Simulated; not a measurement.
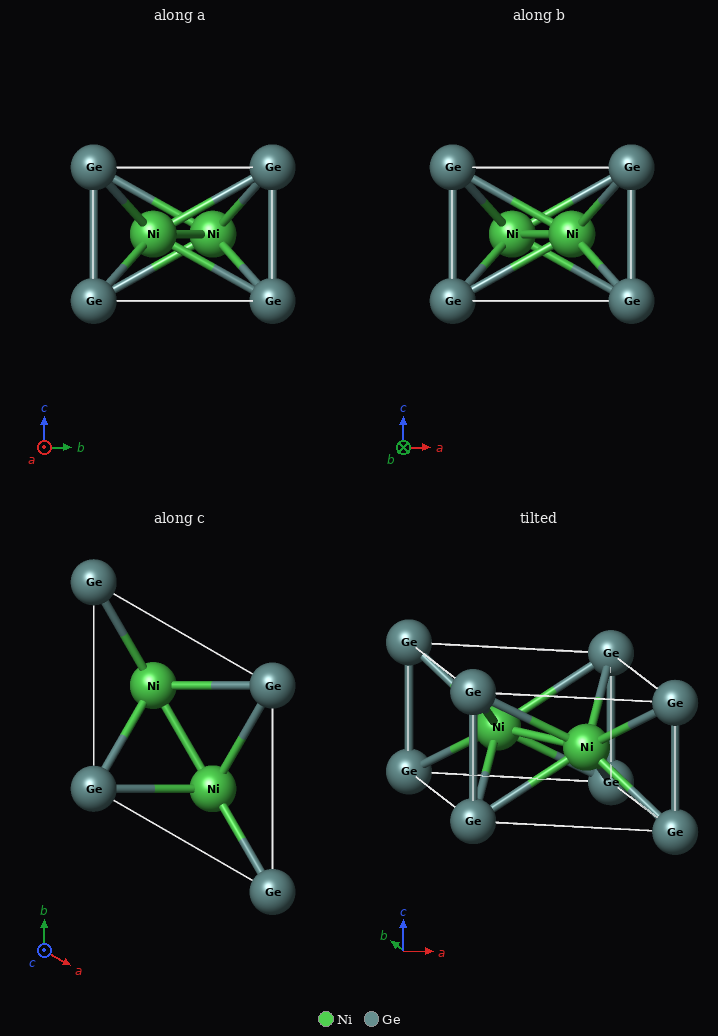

Crystal structure, ball-and-stick style, seen along the a axis, along the b axis, along the c axis and slightly off an axis. The frame is the conventional unit cell; atoms at its boundary are shown with their periodic copies.

Lattice parameters: a = 4.0516 Å, b = 4.0516 Å, c = 2.6198 Å, α = 90.000°, β = 90.000°, γ = 120.000°.

Express the structure as a CIF in P1 with every atom of the cell.

```cif
data_structure
_symmetry_space_group_name_H-M 'P 1'
_symmetry_Int_Tables_number 1
_cell_length_a 4.0516
_cell_length_b 4.0516
_cell_length_c 2.6198
_cell_angle_alpha 90.000
_cell_angle_beta 90.000
_cell_angle_gamma 120.000
_cell_volume 37.24
loop_
_atom_site_label
_atom_site_type_symbol
_atom_site_fract_x
_atom_site_fract_y
_atom_site_fract_z
_atom_site_occupancy
Ni1 Ni 0.3333 0.6667 0.5000 1
Ni2 Ni 0.6667 0.3333 0.5000 1
Ge1 Ge 0.0000 0.0000 0.0000 1
```

Its origin is a random cell made by a generator, so it need not be a real form of the compound. Earlier steps of the study may have refined or changed the cell and positions. An electronic-structure calculation with the program was run on it.

Time and hardware: the PBE single point behind this (3 atoms in its input) took 26 s on one thread of Intel Xeon 6975P-C (Granite Rapids), with a peak memory of 0.57 GiB. Command: `dft run input.yaml --threads 1 --pin off --max-ram 2560MiB --backend cpu --events-out ev --progress --plain --runs-dir out`. The host was shared with other jobs. The program was a development build.
